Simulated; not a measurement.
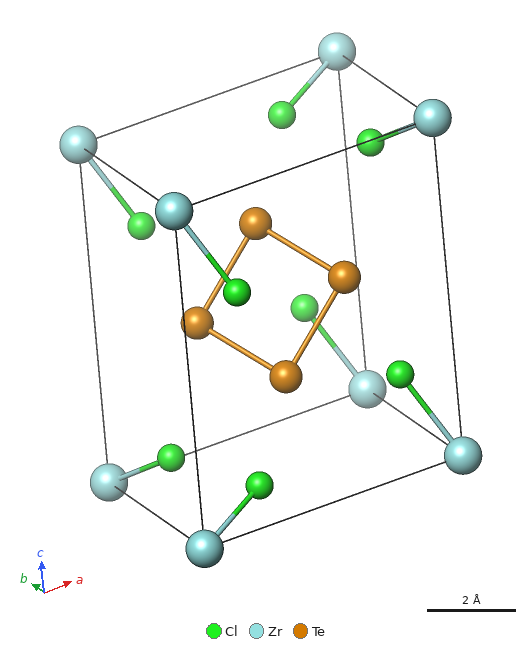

Crystal structure, ball-and-stick style, seen slightly off an axis. Atoms at the boundary of the conventional unit cell (the box) are drawn once for each face, edge or corner they touch. Cell: a = 6.69 Å, b = 6.75 Å, c = 7.78 Å, α = 73.93°, β = 75.71°, γ = 84.74°.

The geometry is that of a generated cell, made by putting these elements into a known structure type (the compound may or may not exist in this form), without relaxation. It was the input of a calculation with the program.

> What structure is drawn here?

The material is ZrTe₄Cl₆. Space group P-1 (No. 2), lattice primitive triclinic. Atoms per cell: 11 (1 Zr, 4 Te, 6 Cl). Cl is linked to one Zr at about 2.4 Å. Zr is linked to six Cl in an octahedral arrangement at about 2.4 Å. The coordination shell of Te holds two Te in a bent arrangement at about 2.6 Å. The bonds build separate ZrCl6 and Te4 groups.

Results below were computed with an electronic-structure code, DFT, PAW plane waves, PBE; the settings were wavefunction cutoff 420 eV, 3×3×3 k-mesh, Gaussian smearing of 0.016 eV, no spin polarisation.

> Predict the gap.

A semiconductor at this level, with a gap of 1.26 eV on the k-mesh.

> What net charge does each kind of atom have (Bader)?

Zr +2.33 e; Te +0.38 e; Cl -0.64 e.

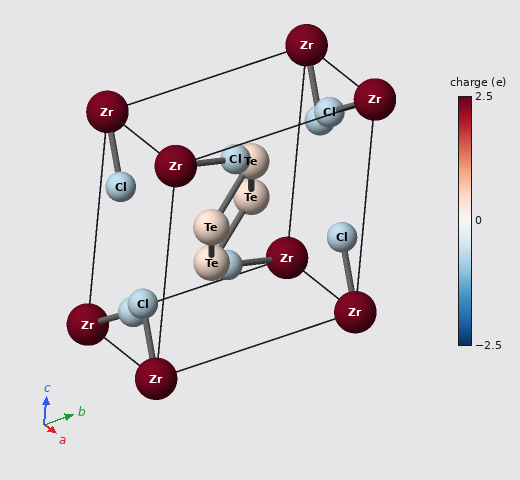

The atoms coloured by those charges. The run's cell of 11 atoms is drawn.

> Are forces and stress small enough to call this relaxed?

No. The largest force is 1.06 eV/Å, on Te. The pressure is 4.8 GPa, so the cell would expand.

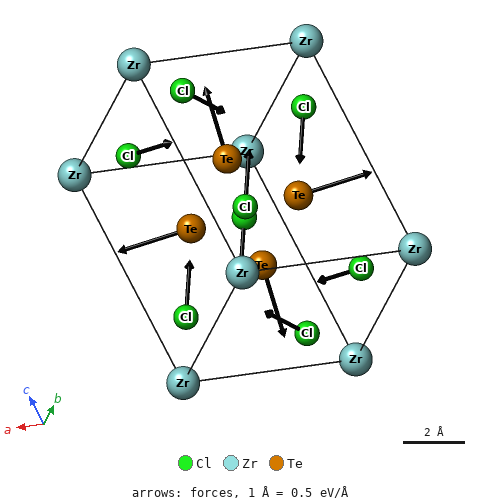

The forces as arrows. The run's cell of 11 atoms is drawn.

Timing: the run behind this (11 atoms in its input) took 1.7 min of wall time on one thread (processor not recorded). The program was a development build.
